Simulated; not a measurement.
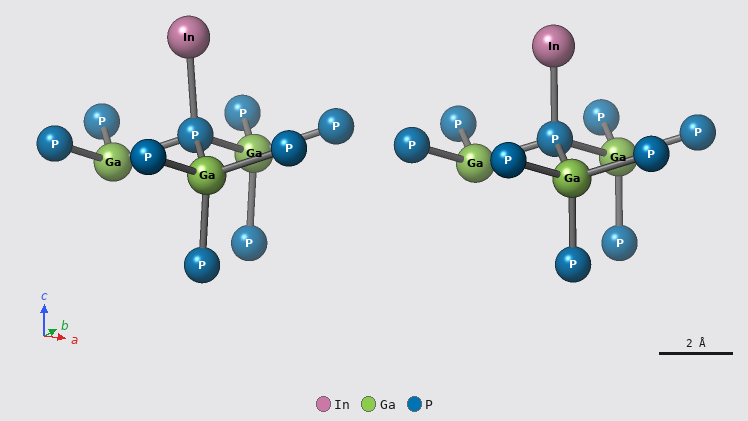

Two geometries of a crystal of InGa₂P₃ (a generated structure, set up in P1) (coarse preliminary run), drawn at one scale. One is the start of a relaxation, the other its converged end. A ball-and-stick model of the atoms within 4.2 Å of the atom that moves most (axes of the cell of the calculation), seen slightly off an axis.

All numbers below come from an electronic-structure code, DFT PBE, scalar-relativistic, plane waves, PAW. (plane-wave cutoff 420 eV; k-point mesh 6 × 6 × 1; occupations gaussian; smearing width 0.1 eV; no spin polarisation; cell and atoms relaxed; force threshold 0.025 eV/Å; at most 60 steps)

Question: Which geometry has the lower energy?

Answer: The right one is the relaxed one. The energy falls by 111 meV per atom in 3 accepted moves (4 points after the start). Largest force component: 2.8 eV/Å at the start, 0.0099 eV/Å at the end. Pressure: 1.07 GPa at the start and 0.04 GPa at the end. The SCF was repeated once at an unchanged geometry on a basis and grid sized afresh for the cell, which shifted the energy by less than 0.05 meV per atom at most. The largest moves relative to the cell, 0.21 Å, are those of Ga and P atoms. By element the largest moves are P 0.21 Å, Ga 0.21 Å, In 0.14 Å. Cell: a 3.963 → 4.001 Å (+0.9 %), b 4.076 → 4.000 Å (−1.9 %), c 19.772 → 19.646 Å (−0.6 %), α 89.9° → 90.1°, β 88.5° → 90.0°, γ 121.2° → 120.0°. Volume −0.4 %. Among the contacts that change: In–P 2.723 → 2.571 Å, Ga–P 2.503 → 2.386 Å, Ga–P 2.545 → 2.431 Å, Ga–P 2.374 → 2.431 Å. Bond angles that change, for instance: Ga–P–Ga 116.4° → 110.7°, P–Ga–P 116.4° → 110.7°, P–Ga–P 105.3° → 110.7°. Within 0.06 Å the space group is P1 at the start and P3m1 at the end; at a tighter tolerance it can be lower. Cost: 28 s on 4 threads of Intel(R) Xeon(R) 6975P-C (Granite Rapids) (shared host), peak memory 0.95 GiB.
